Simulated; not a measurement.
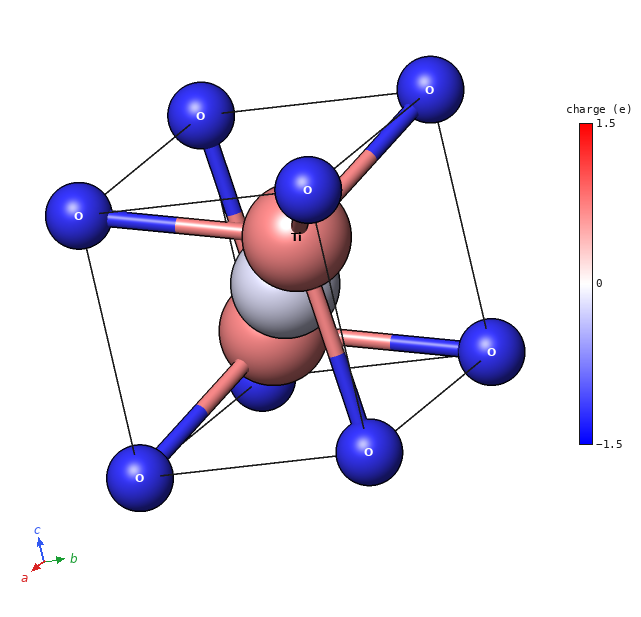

Shown here is a ball-and-stick view of the crystal, taken slightly off an axis. The wireframe shows the simulation cell. The atoms of this Ti3O cell are coloured by their Bader charge.

Computational set-up: unnamed code, DFT PBE, scalar-relativistic, plane waves, PAW, a basis cut at 420 eV, Brillouin-zone sampling on a 14×14×14 mesh, Gaussian smearing of 0.1 eV, collinear spins. The state is ferromagnetic.

> Who donates electrons here and who accepts them?

Most positive: Ti; most negative: O. Charges: about Ti -0.2 to +0.7 e; O -1.2 e.

Its origin is a structure type filled with these elements by a generator (whether the compound takes this form wasn't checked). Earlier steps of the study may have refined or changed the cell and positions. A calculation with the program used it as input.

Cost: the run behind this (4 atoms in its input, 2 SCF iterations) took 70 s of wall time on one thread of Arm Neoverse V1, with a peak memory of 0.55 GiB. The host was shared, and the program was a development build.
